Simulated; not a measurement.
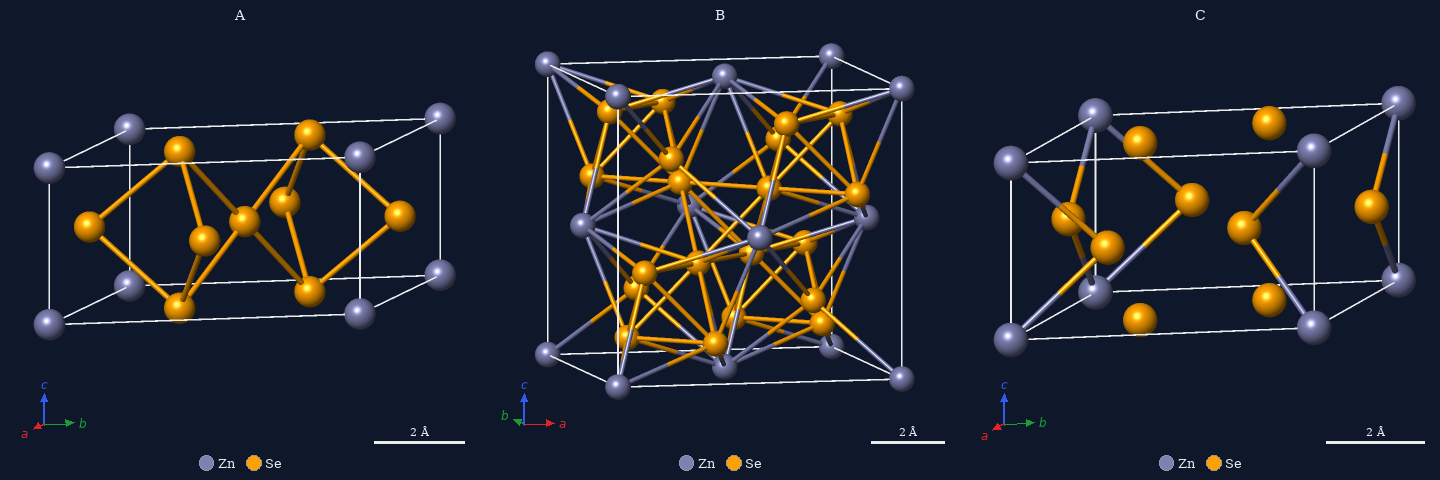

Three structures of ZnSe$_{5}$, each relaxed to rest (conventional cells in solid outline, small ones repeated, each panel with its own scale). Method: DFT PBE, scalar-relativistic, plane waves, PAW, without spin polarisation.

What are the structures shown?

A: CaCu₅ type, P6/mmm; B: 24 atoms a cell on a face-centred cubic lattice, F-43m; C: 6 atoms a cell on a primitive hexagonal lattice, P-62m.

Which of these is lowest in energy, and how far above it do the others lie?

C, then A (+178 meV/atom) and B (+442 meV/atom), energies at zero smearing.

Collect the results in a table.

| panel | structure | E − E(lowest) (meV/atom) | volume (Å³/atom) | gap (eV) |
| --- | --- | --- | --- | --- |
| C | P-62m | 0 | 21.7 | metal |
| A | P6/mmm | 178 | 26.8 | metal |
| B | F-43m | 442 | 21.8 | metal |

Some of these may be structure types tried for this composition rather than known phases, and the most stable form need not be among them. Gaps are taken on the k-mesh, the band path or extra points of each run.

Cost: 3 timed runs behind this (PBE cell relaxation; inputs of 6 atoms) took 93 s to 3.1 min of wall time each, on one thread of Arm Neoverse V1. Launch command: `dft run input.yaml --threads 1 --pin off --max-ram 2560MiB --backend cpu --events-out ev --progress --plain --runs-dir out`. The hosts were shared, and the program was a development build.
